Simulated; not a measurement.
# What a change does: single-point calculation on Si

System: Si (1 atom in the cell).
Method of run A: DFT, PBE, norm-conserving pseudopotentials, the program's default files, scalar-relativistic, no spin polarisation.

Text and figures count atoms from 1; the logs count them from 0 in places.

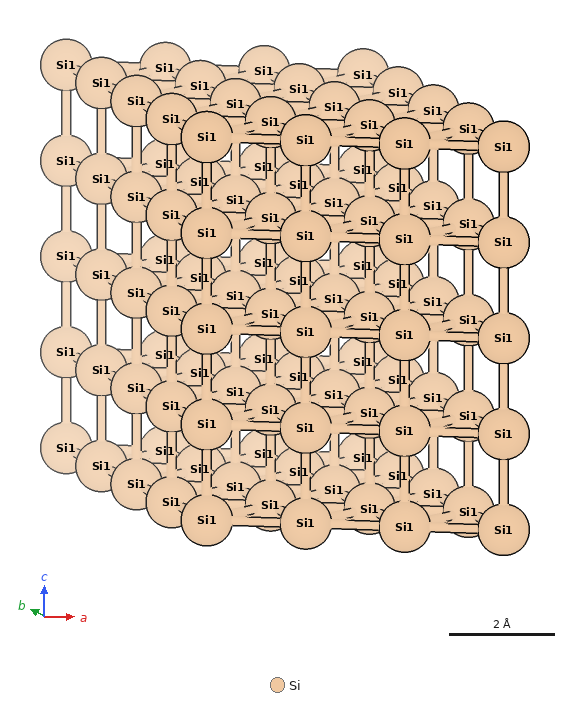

The structure (ball-and-stick view of the cell of the calculation, repeated 3 × 4 × 4, seen slightly off an axis; atoms are numbered from 1 in the order of the input). Near neighbours in the crystal (not all of them lie inside the picture): Si has 8 Si at 1.87 to 1.93 Å.

The input, run A:
```yaml
crystal:
  lattice:
    - [1.9268737777, 0.0, 0.0]
    - [-0.9634368888, 1.6687216413, 0.0]
    - [0.0, 0.0, 1.8745892566]
  atoms:
    - { symbol: Si, position: [0.0, 0.0, 0.0] }
kpoints:
  mp_grid: { grid: [16, 16, 15] }
scf:
  occupations: { method: fermi_dirac, width: 0.08 }
hamiltonian:
  xc: pbe
  pseudopotentials: { kind: nc }
output:
  forces: true
  stress: true
  eigenvalues: true
```

Launched with:
```bash
dft run input.yaml --threads 1 --pin off --max-ram 2048MiB --backend cpu --events-out ev --progress --plain --runs-dir out
```

Hardware: 1 thread of Intel Xeon (Granite Rapids), 32 GiB of memory available, shared host.

Output, shortened to warnings, some set-up lines, iterations and results (run A):
```
Basis set: ecut = 489.804952 eV, 151 PW (Γ), exchange–correlation on 30×30×30 points (8 copies of the dense FFT grid, shifted against one another)
Symmetry: 24 space group operations
k-points: 240 of 3840
Initial density: superposition of atomic densities (chi_scale 0.1, normalization cell)
[...]
SCF iter   1: F=—  HF=-106.497292 eV  |F-HF|=—  |Δ(HF+E_count)|=         —  Δρ=7.48e-2  dr2=1.61e-1  ethr=3.10e-3  ⟨swp⟩=5.7  Hψ=14196  notcnv=0
SCF iter   2: F=—  HF=-106.449087 eV  |F-HF|=—  |Δ(HF+E_count)|=   4.82e-2  Δρ=3.43e-2  dr2=2.96e-2  ethr=3.10e-3  ⟨swp⟩=1.0  Hψ=3370  notcnv=0  defer=1
SCF iter   3: F=—  HF=-106.439467 eV  |F-HF|=—  |Δ(HF+E_count)|=   9.62e-3  Δρ=3.50e-3  dr2=2.63e-4  ethr=7.40e-4  ⟨swp⟩=2.0  Hψ=2297  notcnv=0  defer=25
SCF iter   4: F=—  HF=-106.439410 eV  |F-HF|=—  |Δ(HF+E_count)|=   5.66e-5  Δρ=5.10e-5  dr2=7.33e-8  ethr=6.58e-6  ⟨swp⟩=1.1  Hψ=1436  notcnv=0  defer=25
SCF iter   5: F=—  HF=-106.439410 eV  |F-HF|=—  |Δ(HF+E_count)|=   1.61e-7  Δρ=1.39e-5  dr2=5.43e-9  ethr=1.83e-9  ⟨swp⟩=4.1  Hψ=7645  notcnv=0
SCF iter   6: F=-106.439410 eV  HF=-106.439410 eV  |F-HF|=1.73e-10  |Δ(HF+E_count)|=   1.35e-9  Δρ=2.96e-6  dr2=3.21e-10  ethr=1.36e-10  ⟨swp⟩=1.1  Hψ=4058  notcnv=0
SCF 1 converged in 6 iterations: F = -106.439410 eV  dr2 = 3.21e-10
SCF converged after 6 iterations
Free energy (F): -106.439410 eV
Harris-Foulkes:  -106.439410 eV  (|F-HF|=1.73e-10)
Internal energy: -106.433774 eV  (E = F + TS)
E sigma→0 (E₀):  -106.436592 eV
Entropy (-TS):   -0.005637 eV (-5.637 meV/atom)
Fermi energy:    27.092659 eV
--- Per-component energies (eV) ---
  E_band       = 70.109824
  E_kinetic    = 74.937201
  E_local      = 22.159635  (includes V_loc(G=0)·N_el)
  E_nonlocal   = 30.459708
  E_hartree    = 0.617913
  E_xc         = -53.660668
  E_vxc        = -58.682537  (∫ρ·V_xc dr)
  E_ewald      = -180.947561
  E_smearing   = -0.005637  (= −TS)
  E_closure    = 0.000000  (closes the sum)
  Σ components = -106.439410   (vs F -106.439410, Δ=0.00e0)
--- Forces (eV/Å), atoms counted from 1 ---
  atom   1  Si     0.00000000    -0.00000000     0.00000000
  max |Σ_I F_I| component: 1.54e-33 eV/Å
--- Stress (GPa, compression-positive) ---
      629.927460       0.000000       0.000000
        0.000000     629.927460       0.000000
        0.000000       0.000000     629.884791
  P = ⅓ Tr σ = 629.9132 GPa (6299.132 kbar)
```

The input of run B differs as follows (lines with − go, lines with + come):
```diff
-  pseudopotentials: { kind: nc }
+  pseudopotentials: { kind: all_electron, datasets: crystal }
```

Predict how the results change.

The total energies belong to different models, so their difference says nothing on which is more stable or more accurate. The pressure goes from 629.91 to 634.98 GPa. The number of SCF iterations is the same. The plane waves at Γ go from 151 to 109.

Output, shortened to warnings, some set-up lines, iterations and results (run B):
```
Basis set: ecut = 420 eV, 109 PW (Γ), exchange–correlation on 30×30×30 points (8 copies of the dense FFT grid, shifted against one another)
Symmetry: 24 space group operations
k-points: 240 of 3840
Initial density: superposition of atomic densities (neutral atoms: chi_scale 0, normalization atom)
[...]
SCF iter   1: F=—  HF=-7883.611195 eV  |F-HF|=—  |Δ(HF+E_count)|=         —  Δρ=7.07e-2  dr2=1.41e-1  ethr=2.97e-3  ⟨swp⟩=3.2  Hψ=11047  notcnv=0
SCF iter   2: F=—  HF=-7883.579654 eV  |F-HF|=—  |Δ(HF+E_count)|=   3.15e-2  Δρ=3.56e-2  dr2=3.24e-2  ethr=2.97e-3  ⟨swp⟩=2.1  Hψ=3391  notcnv=0  defer=6
SCF iter   3: F=—  HF=-7883.540348 eV  |F-HF|=—  |Δ(HF+E_count)|=   3.93e-2  Δρ=3.28e-3  dr2=2.69e-4  ethr=6.97e-6  ⟨swp⟩=2.2  Hψ=6882  notcnv=0  defer=4
SCF iter   4: F=—  HF=-7883.539740 eV  |F-HF|=—  |Δ(HF+E_count)|=   6.09e-4  Δρ=1.16e-3  dr2=3.44e-5  ethr=6.73e-6  ⟨swp⟩=2.0  Hψ=2194  notcnv=0  defer=3
SCF iter   5: F=—  HF=-7883.539656 eV  |F-HF|=—  |Δ(HF+E_count)|=   8.33e-5  Δρ=1.78e-5  dr2=6.34e-9  ethr=8.60e-7  ⟨swp⟩=2.0  Hψ=3398  notcnv=0  defer=4
SCF iter   6: F=-7883.539657 eV  HF=-7883.539657 eV  |F-HF|=1.76e-10  |Δ(HF+E_count)|=   5.12e-7  Δρ=3.36e-6  dr2=2.52e-10  ethr=1.59e-10  ⟨swp⟩=3.1  Hψ=2656  notcnv=0  …
SCF 1 converged in 6 iterations: F = -7883.539653 eV  dr2 = 2.52e-10
  Residual-converged pass: ⟨swp⟩=2.0  Hψ=2156  notcnv=0  max |occ|·‖R‖ = 3.5e-6 eV (tolerance 3.7e-6 eV)  dr2=2.52e-10  dr2_onsite=4.61e-10  max |Δocc| = 6.1e-11
SCF converged after 6 iterations
Free energy (F): -7883.539653 eV
Harris-Foulkes:  -7883.539653 eV  (|F-HF|=1.76e-10)
Internal energy: -7883.533917 eV  (E = F + TS)
E sigma→0 (E₀):  -7883.536785 eV
Entropy (-TS):   -0.005736 eV (-5.736 meV/atom)
Past the cutoff: the bands carry plane waves up to 1.75 times it, of which those up to 1.5 times it add -0.000132 eV an atom, each by itself; the spheres take 0.000059 eV an atom off the energy for waves past 1.75 times it
By the cutoff:   a pressure is off by up to 0.014 GPa (1.2 times the spheres' own share and the shells' term, over an atom's volume, and 0.004 GPa: a bound that held against runs at twice the plane waves)
Past the cutoffs: a stress includes 0.0055 GPa for waves and charges beyond them, in addition to the slope of what the spheres take
In the spheres:  the bands' charges fall short by 5.2e-7 e at most (sound up to 1e-3), those of shells solved beside the bands by 7.3e-8 e (sound up to 5e-4)
Fermi energy:    31.203195 eV
--- Per-component energies (eV) ---
  E_band       = 86.619789
  E_kinetic    = 72.514781
  E_local      = -763.922481  (includes V_loc(G=0)·N_el)
  E_nonlocal   = 25.061969
  E_hartree    = 392.053855
  E_xc         = -56.458395
  E_vxc        = -68.266829  (∫ρ·V_xc dr)
  E_paw        = -9310.514338  (= ΣΔE_a)
  E_vpaw       = -3349.133868  (= ΣTr[D̂ρ^β])
  E_ewald      = -1628.528052
  E_smearing   = -0.005736  (= −TS)
  E_closure    = 3386.258745  (closes the sum)
  Σ components = -7883.539653   (vs F -7883.539653, Δ=0.00e0)
  The terms above E_closure are by the made datasets' own strengths, without shells solved beside the bands.
--- Forces (eV/Å), atoms counted from 1 ---
  atom   1  Si     0.00000000    -0.00000000     0.00000000
  max |Σ_I F_I| component: 1.64e-32 eV/Å
--- Stress (GPa, compression-positive) ---
      634.846281       0.000000       0.000000
        0.000000     634.846281       0.000000
        0.000000       0.000000     635.234114
  P = ⅓ Tr σ = 634.9756 GPa (6349.756 kbar)
  It holds what live shells' own plane waves past their cutoff add
```

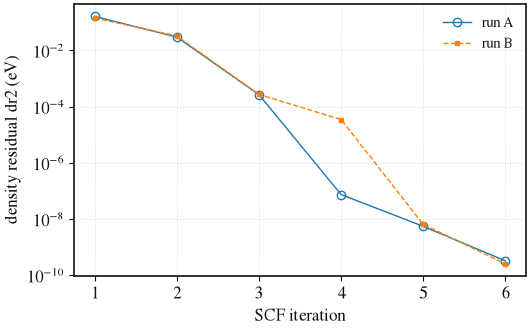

Convergence of the two runs: density residual dr2 against the SCF iteration. Run A takes 6 iterations in all, and run B takes 6.

The two runs side by side:

```csv
quantity,run A,run B
outcome,converged,converged
free energy per atom (eV),−106.4394,−7883.5397
"energy per atom, smearing taken to zero (eV)",−106.4366,−7883.5368
pressure (GPa),629.91,634.98
largest force (eV/Å),0.000,0.000
SCF iterations,6,6
irreducible k-points,240,240
plane waves at Γ,151,109
wall time (shared host),0.52 s,2.7 s
```

For run A: The cell is under a pressure of 630 GPa at this level, so it is not at its volume of zero pressure. For run B: The cell is under a pressure of 635 GPa at this level, so it is not at its volume of zero pressure.
